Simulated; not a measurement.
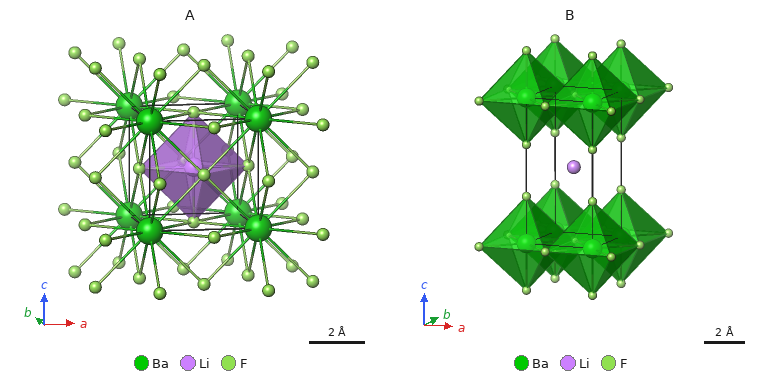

Two structures of BaLiF$_{3}$, each relaxed to rest (conventional cells in solid outline, small ones repeated, not to one scale). Method: DFT PBE, scalar-relativistic, plane waves, PAW, without spin polarisation.

What are the two structures?

A: cubic perovskite, Pm-3m. B: 5 atoms a cell on a primitive tetragonal lattice, P4/mmm.

Compare their energies: which is lower?

A is lower, by 577 meV/atom at this level of theory (energies at zero smearing). Volumes: A 13.1, B 20.6 Å³/atom.

One or both may be structure types tried for this composition rather than known phases.

Cost: of two timed runs behind this (PBE cell relaxation), the shorter took 4.2 s of wall time and the longer 18 s, on one thread of Arm Neoverse V2. Shared hosts; development build.
